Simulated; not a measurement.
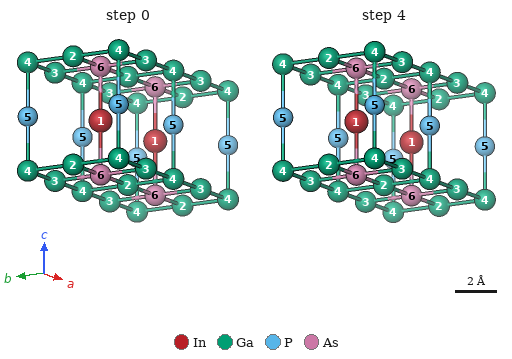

The structure of solid InGa₃AsP (a generated structure, set up in P4/mmm) before (left) and after (right) a relaxation, at one scale.

Style: ball-and-stick. Shown: the cell of the calculation, repeated 2 × 1 × 1 with one cell outlined, from a free direction.

The calculation used DFT PBE, scalar-relativistic, plane waves, PAW. Set-up: plane-wave cutoff 420 eV; k-point mesh 8 × 8 × 8; occupations gaussian; smearing width 0.1 eV; no spin polarisation; cell and atoms relaxed; force threshold 0.01 eV/Å; at most 80 steps.

What changed between the two?

Answer. The energy falls by 2.0 meV per atom in 3 accepted moves (4 points after the start). All forces vanish by symmetry, so only the cell relaxes. The pressure goes from −0.12 to 0.03 GPa. At 1 point the geometry stayed and the basis and grid were re-selected for the new cell (energy shift of less than 0.05 meV per atom at most each time). No atom moves by more than 0.005 Å relative to the cell. The drawn cell changes at constant volume: a = b 5.191 → 5.231 Å (+0.8 %), c 5.440 → 5.355 Å (−1.6 %). Some distances before and after: Ga4–P5 2.720 → 2.678 Å, In1–As6 2.720 → 2.678 Å, Ga2–Ga4 2.595 → 2.616 Å, Ga2–As6 2.595 → 2.616 Å. The space group stays P4/mmm (No. 123).

Run time: the PBE cell relaxation behind this (6 atoms in its input) took 5.4 min of wall time on one thread of Intel Xeon at 2.5 GHz (Skylake/Cascade Lake), with a peak memory of 0.7 GiB. The command was `dft run input.yaml --threads 1 --pin off --max-ram 2560MiB --backend cpu --events-out ev --progress --plain --runs-dir out`. The host was shared, so the time is rough. The program was a development build.
